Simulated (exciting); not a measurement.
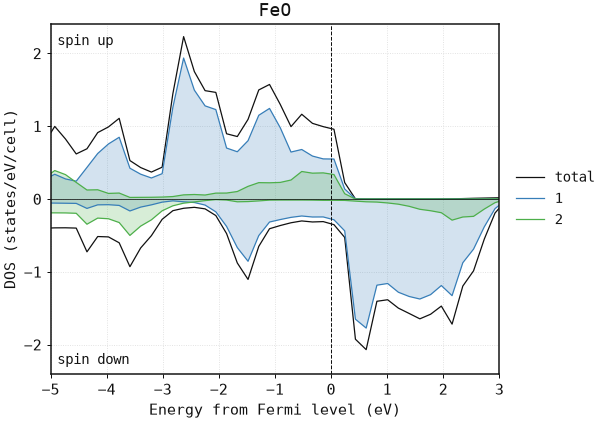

Density of states. Energies are counted from the Fermi level. The partial curves are projected inside the muffin-tin spheres; the rest of the total lies in parts that aren't drawn and between the spheres. Spin-down states are drawn negative.

Structure: CsCl-type FeO, space group Pm-3m (No. 221), 2 atoms in the cell, volume scaled by a factor 0.88; cubic a = 2.503 Å.

Level of theory: LDA with D2 dispersion, all-electron LAPW+lo, shipped species files, valence relativity iora*, collinear spin, ferromagnetic start, no spin-orbit coupling, 8×8×8 k mesh in the self-consistent step, Fermi-Dirac smearing of 0.01 eV; code exciting sodium.

> Assign each number in the legend. The candidates: Fe d, O p.

1 is Fe d; 2 is O p.

> Metal or insulator, and how many states lie at the Fermi level?

It is a metal. The density of states at the Fermi level is about 1.1 per eV and cell (mean within 0.25 eV), or 0.56 per atom.

The density of states comes from the program's own step for it, whose mesh and broadening can differ from those of the self-consistent step. The run ends ferromagnetic, with 3.68 μB a cell. A cell with one magnetic atom can't hold antiferromagnetic order, which such compounds often take. Semilocal functionals often make such compounds metallic where correlation or magnetic order opens a gap, which also shifts bond lengths. The k mesh is thin for a metal, so its Fermi level is uncertain. The cell was built from a pattern and not relaxed, so its bond lengths can be off. The k mesh is thin for a density of states, so fine features aren't converged.

Time and hardware: the exciting run behind this (2 atoms in its input) took 2.3 min of wall time on one thread of Arm Neoverse V1. The command was `OMP_NUM_THREADS=1 exciting_smp`. The host was shared with other jobs, which can slow a run.
